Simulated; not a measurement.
```
Li Mo O
1.0
     0.46134    0.00000   -2.74588
     0.00000   -3.92059    0.00000
    -9.34299    0.00000   -1.57051
Li Mo O
4 2 6
Cartesian
  -7.3800 -1.9603 -2.6523
  -2.9392 0.0000 -0.4941
  -6.4038 0.0000 -1.0764
  -1.5016 -1.9603 -1.6641
  -4.4408 -1.9603 -2.1582
  0.0000 0.0000 0.0000
  -5.7035 -1.9603 -3.7821
  -1.2626 0.0000 -1.6239
  -4.4408 0.0000 -2.1582
  0.0000 -1.9603 0.0000
  -7.6190 0.0000 -2.6925
  -3.1782 -1.9603 -0.5343
```

Space group Immm (the run itself found C2/m); a cell that goes back to a database of computed crystals (as listed there, or changed since), not necessarily the ambient phase; started from the Li2HfO3-12 prototype, which need not be the ambient phase; computed without spin polarisation.

All numbers below come from DFT, PBEsol, plane waves, PAW.

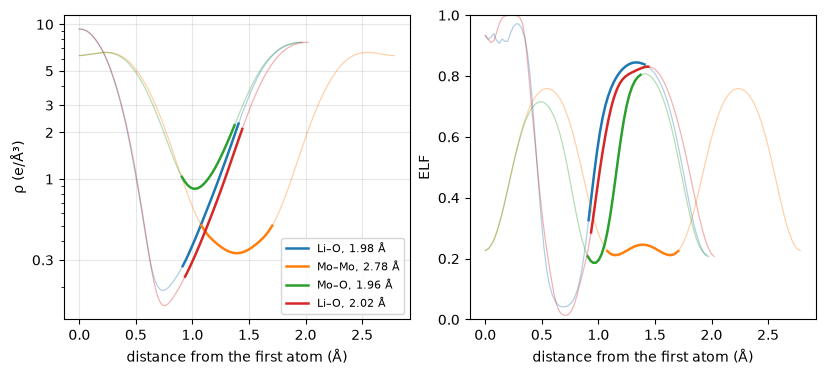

Li$_{2}$MoO$_{3}$. Valence electron density and ELF along straight lines between neighbouring atoms. Thin, pale parts lie inside the atomic spheres.

The density is the valence pseudo-density of a PAW calculation; it isn't the true density close to the nuclei.

Question: Compare the contacts.

Answer: Li–O (1.98 Å): ρ at the midpoint is about 0.36 e/Å³; the ELF peaks at about 0.85 in the valence shell of O, 0.6 Å from its nucleus, and falls to about 0.05 next to Li (a closed-shell, largely ionic contact).
Mo–Mo (2.78 Å): the density is about 0.33 e/Å³ at the midpoint; the ELF is about 0.25 at the midpoint: no shared electron pair shows on this line.
Mo–O (1.96 Å): the density is about 0.88 e/Å³ at the midpoint; the ELF peaks at about 0.80 in the valence shell of O, 0.6 Å from its nucleus, and drops to about 0.20 between the two atoms; no shared electron pair shows on this line.
Li–O (2.02 Å): ρ is about 0.31 e/Å³ halfway; the ELF peaks at about 0.85 in the valence shell of O, 0.6 Å from its nucleus, and falls to about 0 next to Li: a closed-shell, largely ionic contact.

Time and hardware: the PBEsol relaxation behind this (6 atoms in its input) needed 3.2 min of wall time on 2 threads of Intel Xeon at 2.5 GHz (Skylake/Cascade Lake), with a peak memory of 0.45 GiB. The command was `dft run input.yaml --threads 2 --pin off --max-ram 2211MiB --backend cpu --events-out ev --progress --plain --runs-dir out`. The host was shared, so the time is rough. The program was a development build.
